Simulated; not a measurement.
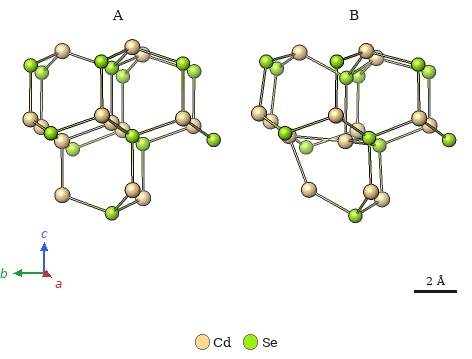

Two geometries of a defect cell of composition Cd₄₉Se₄₇, drawn at one scale. One is the start of a relaxation, the other its converged end. A ball-and-stick model of the atoms within 5.8 Å of the atom that moves most (axes of the cell of the calculation (origin shifted)), seen from a free direction.

All numbers below come from an electronic-structure code, DFT, PBEsol, PAW, plane waves. (plane-wave cutoff 420 eV; k-point mesh 1 × 1 × 1; mesh shifted by (0.25, 0.25, 0.25); no spin polarisation; atoms relaxed in a fixed cell; force threshold 0.03 eV/Å; at most 80 steps)

> Which one is relaxed?

Structure B is the relaxed one. Over 10 geometry steps the energy falls by 1.109 eV per cell of the calculation. The largest force component goes from 1.2 to 0.025 eV/Å. A Cd atom moves most: 0.91 Å roughly along −c. Largest moves by element: Cd 0.91 Å, Se 0.49 Å. The lattice vectors keep their values. Some distances before and after: Cd–Se 2.679 → 3.097 Å, Cd–Cd 2.583 → 2.801 Å, Cd–Cd 2.639 → 2.831 Å, Cd–Cd 2.657 → 2.809 Å. Bond angles that change, for instance: Cd–Cd–Cd 109.4° → 63.4°, Cd–Cd–Se 110.0° → 84.7°, Se–Cd–Se 110.2° → 89.7°.

Run time: the PBEsol relaxation behind this (96 atoms in its input) needed 23 s (wall time) on one NVIDIA GB200 GPU, with 8 threads of Arm Neoverse V2. Command: `dft run in.yaml --threads 8 --pin off --max-ram 118750MiB --runs-dir r --events-out ev --progress --plain --backend cuda --devices 0, --max-vram 170GiB`. The host was shared with other jobs. The program was a development build.
